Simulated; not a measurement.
AlO2

```xyz
6
Lattice="4.0818 0.0000 0.0000 0.0000 4.0818 0.0000 0.0000 0.0000 4.0818" Properties=species:S:1:pos:R:3 pbc="T T T"
Al    0.0000    0.0000    0.0000
Al    2.0409    2.0409    2.0409
O     3.0614    1.0205    3.0614
O     1.0205    3.0614    3.0614
O     1.0205    1.0205    1.0205
O     3.0614    3.0614    1.0205
```

Space group Pn-3m; a structure generated by program, which may or may not match a known phase; spin-polarised.

Level of theory: DFT PBE, scalar-relativistic, plane waves, PAW.

Core electrons are frozen (PAW), and the valence fields are smoothed inside the atomic spheres.

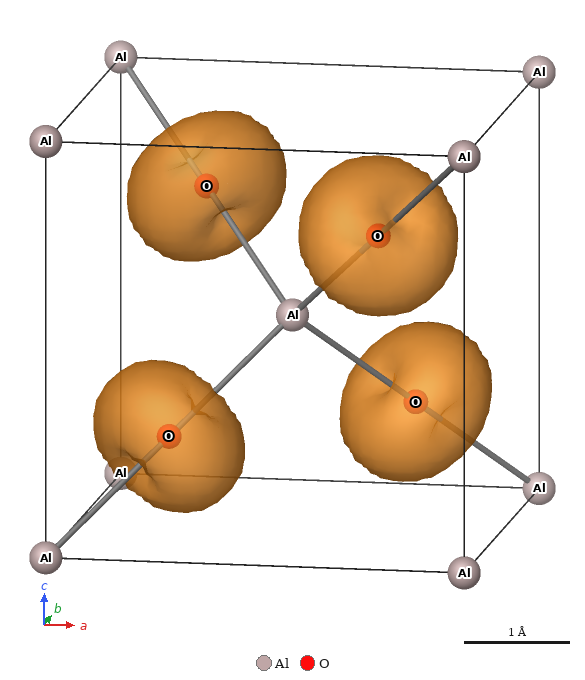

Figure 1. Isosurface of the magnetisation density (up minus down) at +0.08 e/Å³ (orange), seen slightly off an axis. Sticks mark near contacts.

**Where is the spin, and how is it ordered?**

The largest spin moments sit on O: +0.4 μB (×4) in one cell of 6 atoms: parallel main moments (a ferromagnetic arrangement) in this solution. The cell of the calculation (6 atoms) carries 2.0 μB of net spin moment.

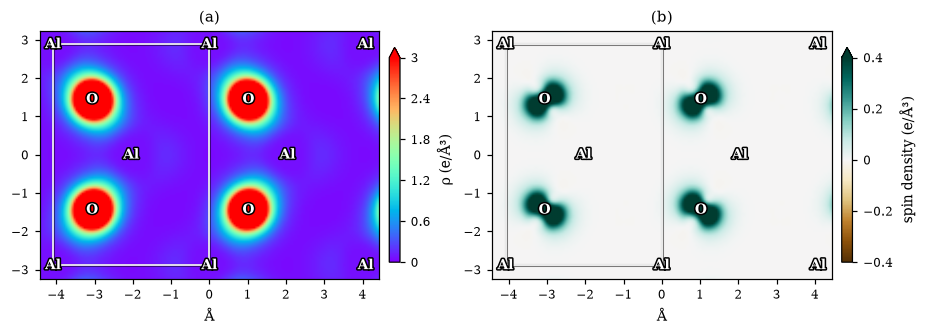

Figure 2. (a) valence pseudo-density; (b) magnetisation density (up minus down) on the (101̄) plane of the conventional cell.

**Read the bonding off the picture.**

- Atoms in the plane: Al and O.
- Al–O (1.77 Å): ρ is about 0.76 e/Å³ halfway.
- Between the atoms the lowest density in this plane is 0.04 e/Å³.

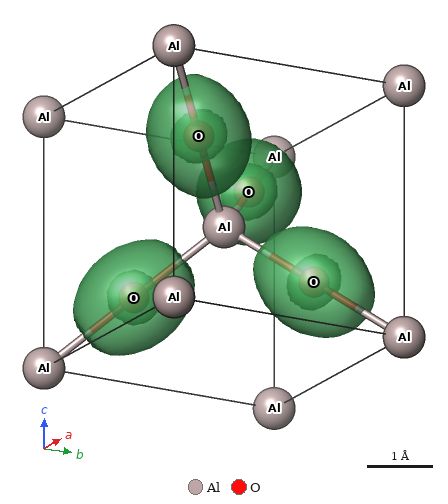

Figure 3. Isosurface of the ELF at 0.75 (green), seen at an oblique angle. Only the valence region is drawn (cores and ρ < 0.01 e/Å³ removed). Sticks mark near contacts.

**Describe the localisation domains.**

The ELF exceeds this value in four regions on O in which the atom's valence shell and bonds are merged, counted in one cell of 6 atoms. Any copies at cell faces, edges or corners count once.


Al–O (1.77 Å): the ELF peaks at about 0.90 in the valence shell of O, 0.7 Å from its nucleus, and is about 0.85 at the midpoint.

**Does the calculation give a band gap?**

It is gapless in this calculation (a metal or semimetal).

Time and hardware: the PBE cell relaxation behind this (6 atoms in its input) took 22 s on one thread of Intel Xeon 6975P-C (Granite Rapids), with a peak memory of 0.47 GiB. The command was `dft run input.yaml --threads 1 --pin off --max-ram 2560MiB --backend cpu --events-out ev --progress --plain --runs-dir out`. The host was shared, and the program was a development build.
